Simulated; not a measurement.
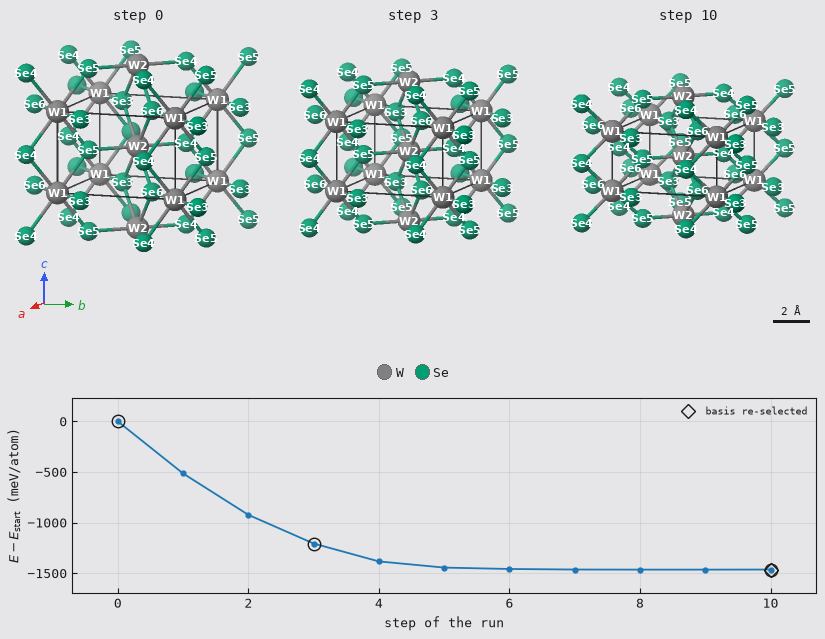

Frames of a relaxation of crystalline WSe$_{2}$ (built on the rutile type), marked on the history of the run. A ball-and-stick model of the cell of the calculation, seen slightly off an axis.

Computed with DFT, PBE, plane waves, PAW.

Input file:
```yaml
crystal:
  lattice:
    - [6.98790999, 0.0, 0.0]
    - [0.0, 6.98790999, 0.0]
    - [0.0, 0.0, 4.6120205934]
  atoms:
    - { symbol: W, position: [0.0, 0.0, 0.0] }
    - { symbol: W, position: [0.5, 0.5, 0.5] }
    - { symbol: Se, position: [0.305, 0.305, 0.0] }
    - { symbol: Se, position: [0.195, 0.805, 0.5] }
    - { symbol: Se, position: [0.805, 0.195, 0.5] }
    - { symbol: Se, position: [0.695, 0.695, 0.0] }
kpoints:
  mp_grid: { grid: [4, 4, 6] }
hamiltonian:
  xc: pbe
scf:
  occupations: { method: fermi_dirac, width: 0.02 }
relax:
  f_tol: 0.005
  cell: {}
```

Launched with:
```bash
dft run input.yaml --threads 2 --pin off --max-ram 20275MiB --backend cpu --events-out ev --progress --plain --runs-dir out
```

Question: Describe the path.

Answer: The largest moves relative to the cell, 0.17 Å, are those of Se3, Se4, Se5 and Se6. Se3 goes along [−1 −1 0]. W stays in place. The drawn cell changes as follows: a = b 6.988 → 6.206 Å (−11.2 %), c 4.612 → 3.375 Å (−26.8 %); the volume changes by −42.3 %. Among the contacts that change: W1–Se3 3.014 → 2.503 Å, W1–Se4 3.005 → 2.530 Å. Among the angles between lasting bonds that change: W2–Se3–W2 100.2° → 83.7°, Se4–W1–Se4 100.2° → 83.7°, Se4–W1–Se5 79.8° → 96.3°. The space group stays P4_2/mnm (No. 136). After 9 accepted moves (10 points after the start) the energy has fallen by 1463 meV per atom. The largest force component goes from 0.47 to 0.0014 eV/Å. Pressure: −17.23 GPa at the start and −0.02 GPa at the end. The SCF was repeated once at an unchanged geometry on a basis and grid sized afresh for the cell, which shifted the energy by 0.8 meV per atom at most. The run took 48 s on 2 threads of AMD EPYC 7R13 Processor (Zen 3), with other jobs on the host, peak memory 0.85 GiB. Energy changes below include the shifts from bases selected anew. From step 0 to 3: Se atoms move most (0.07 Å), volume −30.2 %, energy −1206 meV per atom. From step 3 to 10: Se atoms move most (0.25 Å), volume −17.4 %, energy −257 meV per atom.

| step | E − E(0), meV/atom | largest force component, eV/Å | pressure, GPa | volume, Å³/atom | note |
| --- | --- | --- | --- | --- | --- |
| 0 | 0.00 | 0.4713 | -17.23 | 37.535 |  |
| 1 | -513.93 | 0.4607 | -17.48 | 33.069 |  |
| 2 | -922.61 | 0.2789 | -15.38 | 29.452 |  |
| 3 | -1205.75 | 0.2313 | -9.98 | 26.211 |  |
| 4 | -1382.41 | 0.5361 | -3.58 | 23.310 |  |
| 5 | -1443.35 | 0.4532 | 1.37 | 21.519 |  |
| 6 | -1457.10 | 0.0657 | -0.97 | 21.786 |  |
| 7 | -1462.57 | 0.0731 | -0.41 | 21.813 |  |
| 8 | -1463.40 | 0.0094 | -0.04 | 21.681 |  |
| 9 | -1463.43 | 0.0016 | -0.01 | 21.663 |  |
| 10 | -1462.64 | 0.0014 | -0.02 | 21.663 | same geometry, new basis |
